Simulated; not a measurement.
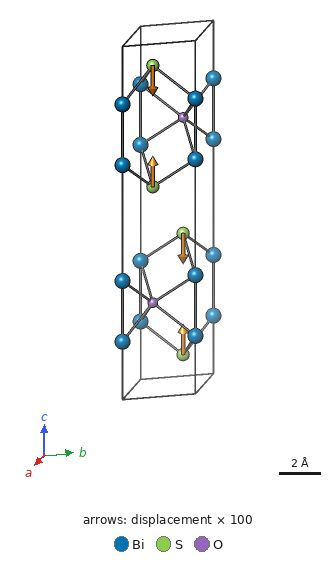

This is a relaxation of solid Bi2S2O (built on the La2Fe2I-194 type type). The starting structure is drawn; orange arrows show the displacements (the part carried along by the change of the cell is left out), magnified 100 times.

A ball-and-stick model of the cell of the calculation, seen from a free direction.

The calculation used an electronic-structure code, DFT, r2SCAN+rVV10, plane waves, PAW.

Input
```yaml
crystal:
  lattice:
    - [3.773772039, -2.8e-09, 0.0]
    - [-1.8868860171, 3.2681824552, 0.0]
    - [0.0, 0.0, 18.2448134602]
  atoms:
    - { symbol: Bi, position: [0.0, 0.0, 0.1640880729] }
    - { symbol: Bi, position: [0.0, 0.0, 0.6640880729] }
    - { symbol: Bi, position: [0.0, 0.0, 0.8359119271] }
    - { symbol: Bi, position: [0.0, 0.0, 0.3359119271] }
    - { symbol: S, position: [0.6666666667, 0.3333333333, 0.9218094729] }
    - { symbol: S, position: [0.3333333333, 0.6666666667, 0.4218094729] }
    - { symbol: S, position: [0.3333333333, 0.6666666667, 0.0781905271] }
    - { symbol: S, position: [0.6666666667, 0.3333333333, 0.5781905271] }
    - { symbol: O, position: [0.6666666667, 0.3333333333, 0.25] }
    - { symbol: O, position: [0.3333333333, 0.6666666667, 0.75] }
kpoints:
  mp_grid: { grid: [12, 12, 2] }
hamiltonian:
  xc: r2scan
  dispersion: rvv10
scf:
  occupations: { method: fermi_dirac, width: 0.03 }
relax:
  f_tol: 0.01
  cell: {}
  max_steps: 120
```

Command:
```bash
dft run input.yaml --threads 4 --pin off --max-ram 4608MiB --backend cpu --events-out ev --progress --plain --runs-dir out
```

Question: Which element moves most?

Answer: Sulfur: up to 0.016 Å, against 0.000 Å for bismuth.

Question: Describe the change and its energy.

Answer: The largest moves relative to the cell, 0.016 Å, are those of S5, S6, S7 and S8. S5 goes along −c. Bi and O stay in place. The drawn cell changes as follows: a = b 3.774 → 3.787 Å (+0.4 %), c 18.245 → 18.328 Å (+0.5 %); the volume changes by +1.2 %. Among the contacts that change: Bi1–Bi4 3.135 → 3.148 Å, Bi1–O9 2.684 → 2.694 Å. The space group stays P6_3/mmc (No. 194). The energy falls by 0.6 meV per atom in 3 accepted moves (5 points after the start). The largest force component goes from 0.11 to 0.0012 eV/Å. Pressure: 0.56 GPa at the start and 0.00 GPa at the end. The line search rejected the trial step at point 1 of the run, counted from 0. At 1 point the geometry stayed and the basis and grid were re-selected for the new cell (energy shift of 0.1 meV per atom at most each time).

The r2SCAN+rVV10 relaxation behind this (10 atoms in its input) took 95 s (wall time) on 4 threads of Arm Neoverse V1, with a peak memory of 1.5 GiB. The host was shared with other jobs. The program was a development build.
